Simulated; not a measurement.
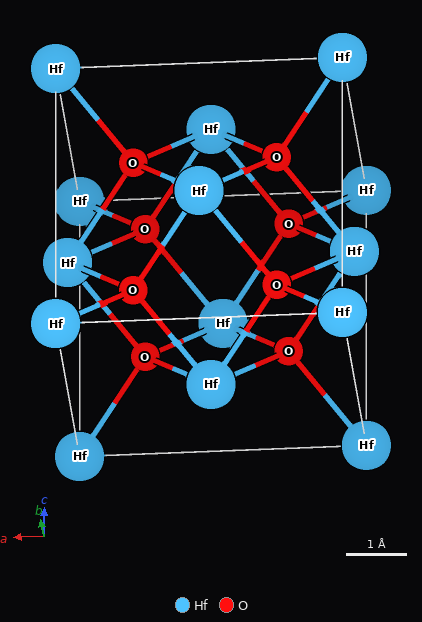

**Figure 1.** The structure as given in the input (ball-and-stick view of the cell 4 times as large as that of the calculation, set on its symmetry axes, seen at an oblique angle).

Band-structure calculation, with input and output: HfO2

The run: band-structure calculation of HfO2 (Fm-3m, 3 atoms in the cell). Method and program: DFT, PBE, plane waves, PAW, no spin polarisation.

The structure was built on a prototype by a generator. The geometry comes from this level: r2SCAN (a point of a series of strains). It belongs to a series of runs on one base structure; here: hydrostatic strain -4.0%.

**Output**
```
scf.n_extra_bands = 4 over 19 filled bands (N_el = 38.0): the run solves 23 bands
Engine: dft, x86_64-unknown-linux-gnu
Pseudopotentials: kind: paw
Pseudopotential: Hf, paw, valence charge 26, recommended cutoff 420 eV (normal), Hf.paw
Pseudopotential: O, paw, valence charge 6, recommended cutoff 420 eV (normal), O.paw
Functional definition: PBE
  parameter kappa = 0.804
  parameter beta = 0.06672455060314922
  exchange = pbe_x(kappa = kappa, mu = beta*pi^2/3)
  correlation = pbe_c(beta = beta)
Crystal: 3 atoms, lattice volume = 28.628 Å³
Basis set: ecut = 420 eV, 537 PW (Γ), exchange–correlation on 48×48×48 points (8 copies of the dense FFT grid, shifted against one another)
Bands: 23, of which v1, the nominal top of the filled ones, is band 19 counted from 1 (18 counted from 0)
Symmetry: 48 space group operations
Space group: Fm-3m (ITA 225), of the structure as read, at distance tolerance 3.1e-5 Å
k-points: 29 of 512
Non-local potential: Hf, projectors of the file, l = 0: 3, l = 1: 2, l = 2: 2, l = 3: 3
Non-local potential: O, projectors of the file, l = 0: 2, l = 1: 2, l = 2: 1
PAW form: soft (Blöchl's): semilocal exchange-correlation on the pseudo side does not see the compensation charge
PAW one-centre angular grid: Hf, 590 points (default); XC on 64 Gauss nodes
PAW one-centre angular grid: O, 110 points (default); XC on 64 Gauss nodes
Initial density: superposition of atomic densities (neutral atoms: chi_scale 0, normalization atom), corrected by the library's trained network
Initial wavefunctions: pseudopotential atomic-orbital guess
Functional: x = pbe(κ = 0.804, μ = 0.2195149727645171), c = pbe(β = 0.06672455060314922)
SCF iter   1: F=—  HF=-16860.808976 eV  |F-HF|=—  |Δ(HF+E_count)|=         —  Δρ=3.15e-3  dr2=1.68e-3  ethr=1.77e-3  ⟨swp⟩=5.3  Hψ=2553  notcnv=0
preconditioner: auto → none  [insulator: Δε(μ)=4.100 eV  Ē_g=18.942 eV  σ=0.020 eV  W_gap=1.00  n_scr=14 (ndim 8)  ℏωp=41.6 eV  f_vac=0.054  D(μ)=0.00/eV (n_scr^D=0)  ε∞_Penn≈5.8]
SCF iter   2: F=—  HF=-16860.809772 eV  |F-HF|=—  |Δ(HF+E_count)|=   7.96e-4  Δρ=2.07e-3  dr2=5.78e-4  ethr=4.41e-6  ⟨swp⟩=2.0  Hψ=1461  notcnv=0
SCF iter   3: F=—  HF=-16860.809935 eV  |F-HF|=—  |Δ(HF+E_count)|=   1.64e-4  Δρ=9.16e-4  dr2=1.16e-4  ethr=1.52e-6  ⟨swp⟩=2.0  Hψ=1138  notcnv=0
SCF iter   4: F=—  HF=-16860.810049 eV  |F-HF|=—  |Δ(HF+E_count)|=   1.14e-4  Δρ=3.79e-4  dr2=1.87e-5  ethr=3.06e-7  ⟨swp⟩=3.0  Hψ=1277  notcnv=0
SCF iter   5: F=—  HF=-16860.810067 eV  |F-HF|=—  |Δ(HF+E_count)|=   1.78e-5  Δρ=9.12e-5  dr2=1.24e-6  ethr=4.92e-8  ⟨swp⟩=2.7  Hψ=1236  notcnv=0
SCF iter   6: F=—  HF=-16860.810068 eV  |F-HF|=—  |Δ(HF+E_count)|=   1.23e-6  Δρ=2.53e-5  dr2=7.29e-8  ethr=2.63e-10  ⟨swp⟩=6.4  Hψ=4825  notcnv=0
SCF iter   7: F=-16860.810068 eV  HF=-16860.810068 eV  |F-HF|=1.08e-8  |Δ(HF+E_count)|=   6.08e-8  Δρ=4.78e-6  dr2=4.30e-9  ethr=1.92e-10  ⟨swp⟩=9.1  Hψ=4745  notcnv=0
SCF 1 converged in 7 iterations: F = -16860.810068 eV  dr2 = 4.30e-9
  greatest PAW one-centre occupation: 0.999 electrons in one spin orbital (limit 2), on the Hf atom at site 0 (counted from 0), in its partial waves of l = 3
NSCF: frozen V_eff on 7 k-points
SCF converged after 7 iterations
Free energy (F): -16860.810068 eV
Harris-Foulkes:  -16860.810068 eV  (|F-HF|=1.08e-8)
Internal energy: -16860.810068 eV  (E = F + TS)
E sigma→0 (E₀):  -16860.810068 eV
Fermi energy:    20.915983 eV
--- Per-component energies (eV) ---
  E_band       = 166.733554
  E_kinetic    = 785.830566
  E_local      = -5358.507767  (includes V_loc(G=0)·N_el)
  E_nonlocal   = -1145.106999
  E_hartree    = 2497.522409
  E_xc         = -451.525186
  E_vxc        = -459.901690  (∫ρ·V_xc dr)
  E_paw        = -7246.029844  (= ΣΔE_a)
  E_vpaw       = 1349.371751  (= ΣTr[D̂ρ^β])
  E_aug_tail   = 0.005004  (compensation charges beyond the density's cutoff)
  E_ewald      = -5942.998252
  E_smearing   = -0.000000  (= −TS)
  E_closure    = -0.000000  (closes the sum)
  Σ components = -16860.810068   (vs F -16860.810068, Δ=0.00e0)
--- Forces (eV/Å), atoms counted from 1 ---
  atom   1  Hf    -0.00000000     0.00000000     0.00000000
  atom   2  O      0.00000000    -0.00000000    -0.00000000
  atom   3  O      0.00000000     0.00000000     0.00000000
  max |Σ_I F_I| component: 1.16e-17 eV/Å
--- Stress (GPa, compression-positive) ---
       48.624426      -0.000000       0.000000
       -0.000000      48.624426      -0.000000
        0.000000       0.000000      48.624426
  P = ⅓ Tr σ = 48.6244 GPa (486.244 kbar)
--- Band table (eV; the first three rows and the last of 29) ---
  k-point 0: bands = ["-41.5987", "-10.2052", "-10.2052", "-10.2052", "-0.7792", "2.6779", "8.5833", "8.5833", "8.5833", "8.6879", "8.6879", "8.6879", "8.9724", "12.5870", "12.5870", "12.5870", "18.1849", "18.1849", "18.1849", "22.9959", "22.9959", "25.6536", "30.9826"]
  k-point 1: bands = ["-41.5944", "-10.3357", "-10.2183", "-10.2183", "-0.4907", "2.4866", "8.5885", "8.5889", "8.5889", "8.6765", "8.6765", "8.6882", "8.8862", "12.7721", "12.7721", "13.1606", "17.7188", "17.8394", "17.8394", "23.3744", "23.3744", "26.2390", "30.0636"]
  k-point 2: bands = ["-41.5841", "-10.6288", "-10.2498", "-10.2498", "0.1477", "2.1491", "8.5991", "8.5991", "8.6071", "8.6572", "8.6572", "8.6887", "8.7585", "13.2127", "13.2127", "14.4105", "16.7631", "17.2478", "17.2478", "23.9299", "23.9299", "26.6849", "29.4867"]
  k-point 28: bands = ["-41.5596", "-10.7497", "-10.7497", "-10.4312", "1.7117", "1.7117", "8.6027", "8.6058", "8.6314", "8.6314", "8.6390", "8.6788", "8.6788", "12.9501", "13.0955", "15.9856", "15.9856", "17.1782", "18.6188", "24.1568", "24.6141", "27.1139", "27.1139"]
```

**File bands.tsv**
```
# k_distance	band_0	band_1	band_2	band_3	band_4	band_5	band_6	band_7	band_8	band_9	band_10	band_11	band_12	band_13	band_14	band_15	band_16	band_17	band_18	band_19	band_20	band_21	band_22
# fermi_ev = 20.915983
# lock_threshold_ev = 1e-6
# [0, 0, 0] at k_distance = 0.000000
# [0.5, 0, 0.5] at k_distance = 1.293893
# [0.625, 0.25, 0.625] at k_distance = 1.751354
# [0.375, 0.375, 0.75] at k_distance = 2.543698
# [0.5, 0.5, 0.5] at k_distance = 3.336043
# [0.5, 0.25, 0.75] at k_distance = 4.250964
# [0, 0.5, 0.5] at k_distance = 5.697581
# levels_relative_to = fermi_ev
# free_energy_ev = -16860.810068
# largest_residual_norms_ev = 7.002e-4 7.192e-4 7.270e-4 7.973e-4 2.318e-4 1.100e-3 6.984e-4 9.023e-4 9.879e-4 1.156e-3 9.574e-4 1.146e-3 7.928e-4 3.700e-4 7.352e-4 9.500e-4 1.484e-3 1.458e-3 1.816e-3 1.179e-3 9.909e-4 1.059e-3 1.454e-3
0.000000	-62.514722	-31.121141	-31.121141	-31.121141	-21.695213	-18.238123	-12.332720	-12.332720	-12.332720	-12.228041	-12.228041	-12.228041	-11.943598	-8.329029	-8.329029	-8.329029	-2.731052	-2.731052	-2.731052	2.079924	2.079924	4.737649	10.066579
1.293893	-62.475617	-31.964093	-31.342045	-31.342045	-19.702081	-18.745707	-12.309243	-12.304135	-12.304135	-12.273903	-12.264618	-12.264618	-12.197722	-9.488475	-5.797087	-5.797087	-3.907386	-3.907386	-2.042030	2.043951	4.115639	5.807787	7.268142
1.751354	-62.476432	-31.800582	-31.544408	-31.299228	-19.506779	-18.961090	-12.312171	-12.307370	-12.299239	-12.277551	-12.261959	-12.256114	-12.220251	-8.669493	-6.530375	-5.741350	-4.728057	-3.562237	-2.437650	2.660051	4.030664	6.055932	6.671603
2.543698	-62.476432	-31.800582	-31.544408	-31.299228	-19.506779	-18.961090	-12.312171	-12.307370	-12.299239	-12.277551	-12.261959	-12.256114	-12.220251	-8.669493	-6.530375	-5.741350	-4.728057	-3.562237	-2.437650	2.660051	4.030664	6.055932	6.671603
3.336043	-62.485334	-31.917123	-31.209759	-31.209759	-20.300952	-18.650782	-12.322102	-12.322102	-12.284409	-12.256501	-12.256501	-12.226435	-12.223345	-7.164737	-7.164737	-5.373032	-5.040599	-4.025095	-4.025095	2.989423	2.989423	6.197953	7.355505
4.250964	-62.475592	-31.665701	-31.665701	-31.347171	-19.204296	-19.204296	-12.313296	-12.310228	-12.284537	-12.284537	-12.276936	-12.237199	-12.237199	-7.965866	-7.820482	-4.930358	-4.930358	-3.737800	-2.297142	3.240770	3.698154	6.197935	6.197935
5.697581	-62.475617	-31.964093	-31.342045	-31.342045	-19.702081	-18.745707	-12.309243	-12.304135	-12.304135	-12.273903	-12.264618	-12.264618	-12.197722	-9.488475	-5.797087	-5.797087	-3.907386	-3.907386	-2.042030	2.043951	4.115639	5.807787	7.268142
```

**File rho_z.tsv**
```
# z_ang	rho[e/angstrom^3]
# format = dft-planar-average/11
# lattice	0.000000000	2.428015026	2.428015026
# lattice	2.428015026	0.000000000	2.428015026
# lattice	2.428015026	2.428015026	0.000000000
# sites	3
# site	72	0.000000000	0.000000000	0.000000000
# site	8	1.214007513	1.214007513	1.214007513
# site	8	3.642022540	3.642022540	3.642022540
0.000000	2.889018e0
0.143072	2.768346e0
0.286144	2.453243e0
0.429216	2.049540e0
0.572289	1.657284e0
0.715361	1.332142e0
0.858433	1.081918e0
1.001505	8.850541e-1
1.144577	7.160041e-1
1.287649	5.646546e-1
1.430722	4.417757e-1
1.573794	3.646210e-1
1.716866	3.392475e-1
1.859938	3.646210e-1
2.003010	4.417757e-1
2.146082	5.646546e-1
2.289155	7.160041e-1
2.432227	8.850541e-1
2.575299	1.081918e0
2.718371	1.332142e0
2.861443	1.657284e0
3.004515	2.049540e0
3.147587	2.453243e0
3.290660	2.768346e0
```

**File v_z.tsv**
```
# z_ang	v_es[eV]	v_tot[eV]
# format = dft-planar-average/11
# xc	pbe
# density_cutoff_ev	1680
# datasets	Hf=:simpson_from_first_knot:soft	O=:simpson_from_first_knot:soft
# lattice	0.000000000	2.428015026	2.428015026
# lattice	2.428015026	0.000000000	2.428015026
# lattice	2.428015026	2.428015026	0.000000000
# sites	3
# site	72	0.000000000	0.000000000	0.000000000
# site	8	1.214007513	1.214007513	1.214007513
# site	8	3.642022540	3.642022540	3.642022540
0.000000	7.922704e0	-7.593095e0
0.143072	7.433487e0	-8.002932e0
0.286144	6.686327e0	-8.451849e0
0.429216	6.335457e0	-8.326615e0
0.572289	6.537902e0	-7.528802e0
0.715361	7.451592e0	-5.924612e0
0.858433	9.059707e0	-3.608659e0
1.001505	1.116805e1	-7.039585e-1
1.144577	1.347372e1	2.308909e0
1.287649	1.569337e1	4.962999e0
1.430722	1.767038e1	7.352516e0
1.573794	1.934114e1	9.356596e0
1.716866	2.012862e1	1.023300e1
1.859938	1.934114e1	9.356596e0
2.003010	1.767038e1	7.352516e0
2.146082	1.569337e1	4.962999e0
2.289155	1.347372e1	2.308909e0
2.432227	1.116805e1	-7.039585e-1
2.575299	9.059707e0	-3.608659e0
2.718371	7.451592e0	-5.924612e0
2.861443	6.537902e0	-7.528802e0
3.004515	6.335457e0	-8.326615e0
3.147587	6.686327e0	-8.451849e0
3.290660	7.433487e0	-8.002932e0
```

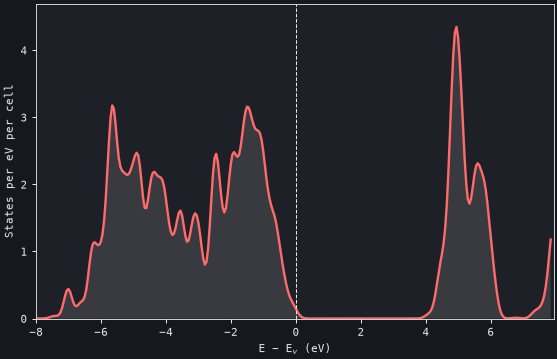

**Figure 2.** Density of states (the curve is built from the levels of the k mesh with Gaussians 0.3 eV wide, which also blur the band edges), with energies from the valence-band top. There is a gap of 4.09 eV on the k-point mesh. Small ripples come from the finite k-point mesh.

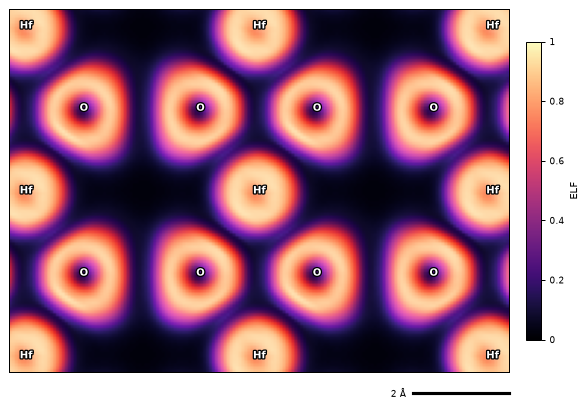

**Figure 3.** Electron localisation function on the (011) plane of the conventional cell. Hf–O (2.10 Å): the ELF peaks at about 0.85 in the valence shell of O, 0.6 Å from its nucleus, and drops to about 0.20 between the two atoms. The strong features right at Hf lie inside the PAW spheres (semicore, d or f shells) and say nothing about bonding. The fields are those of the smooth PAW valence density.

This output came from the following input.

**Input file**
```yaml
crystal:
  lattice:
    - [0.0, 2.4280150264, 2.4280150264]
    - [2.4280150264, 0.0, 2.4280150264]
    - [2.4280150264, 2.4280150264, 0.0]
  atoms:
    - { symbol: Hf, position: [0.0, 0.0, 0.0] }
    - { symbol: O, position: [0.25, 0.25, 0.25] }
    - { symbol: O, position: [0.75, 0.75, 0.75] }
kpoints:
  mp_grid: { grid: [8, 8, 8] }
  band_path:
    path:
      - [0.0, 0.0, 0.0]
      - [0.5, 0.0, 0.5]
      - [0.625, 0.25, 0.625]
      - [0.375, 0.375, 0.75]
      - [0.5, 0.5, 0.5]
      - [0.5, 0.25, 0.75]
      - [0.0, 0.5, 0.5]
    npoints: 1
hamiltonian:
  xc: pbe
scf:
  occupations: { method: fermi_dirac, width: 0.02 }
  n_extra_bands: 4
output:
  forces: true
  stress: true
  eigenvalues: true
  write_density: true
  write_potential: true
  elf: true
  volumetric_format: npy
```

Launch command:
```bash
dft run input.yaml --threads 4 --pin off --max-ram 4608MiB --backend cpu --events-out ev --progress --plain --runs-dir out
```

**Key numbers**

| quantity | value |
| --- | --- |
| outcome | converged |
| space group (tolerance 0.01 Å) | Fm-3m (225) |
| electrons treated | 38 |
| free energy | −16860.8101 eV |
| Fermi energy | 20.916 eV |
| gap on the k-point mesh | 4.09 eV |
| pressure | 48.62 GPa |
| largest force (length of the vector) | under 0.001 eV/Å |
| hardware | 4 threads of Intel Xeon @ 2.70GHz, 189 GiB of memory available, shared host |
| wall time | 1.1 s (CPU time 2.6 s) |
| peak memory | 0.34 GiB |

**Notes**

Spin–orbit coupling is left out, which matters for Hf. The cell is under a pressure of 49 GPa at this level, so it is not at its volume of zero pressure.
